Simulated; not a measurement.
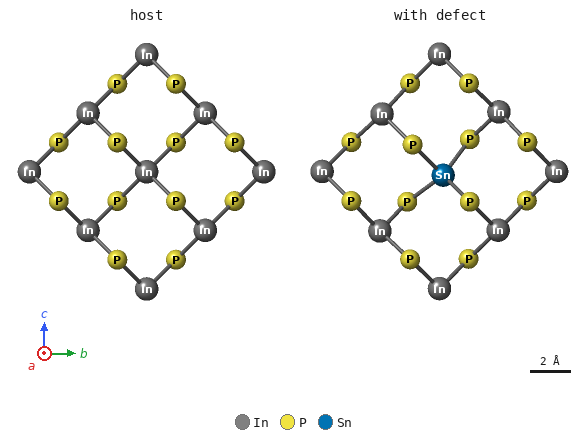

Left: perfect InP. Right: the same region with one point defect, after relaxing the atoms in a supercell of 64 sites. Style: ball-and-stick. Shown: the atoms within 6.0 Å of one point, in a slice 5.0 Å thick across the line of sight, along the a axis.

The calculation used an electronic-structure code, DFT, PBEsol, PAW, plane waves. (plane-wave cutoff 420 eV; k-point mesh 1 × 1 × 1; mesh shifted by (0.25, 0.25, 0.25); collinear spin) Fermi-Dirac smearing of 0.01 eV. A uniform background neutralises the charged cell. The axes drawn are those of the host's conventional cell.

Which defect is it?

An indium atom is replaced by tin.

The charge state of the cell is −1.

What does the relaxation do around it?

In the host the In atom has 4 P at 2.55 Å; the Sn atom ends with 4 P at 2.60 to 2.66 Å. Of the host's atoms, a phosphorus atom moves furthest from its site, by 0.20 Å. The Sn atom itself moves about 0.31 Å from where it was put, the exact value depending on how a shift of the host is counted. The cell ends without a net magnetic moment.

Limits of the set-up: the cell is charged, on a uniform background, and energies carry no finite-size correction.

Run time: the run behind this (64 atoms in its input, 2 SCF iterations) took 9.7 s of wall time on one NVIDIA GB200 GPU, with 8 threads of Arm Neoverse V2. Launch command: `dft run in.yaml --threads 8 --pin off --max-ram 118750MiB --runs-dir r --events-out ev --progress --plain --backend cuda --devices 0, --max-vram 170GiB`. The machine was shared, and the program was a development build.
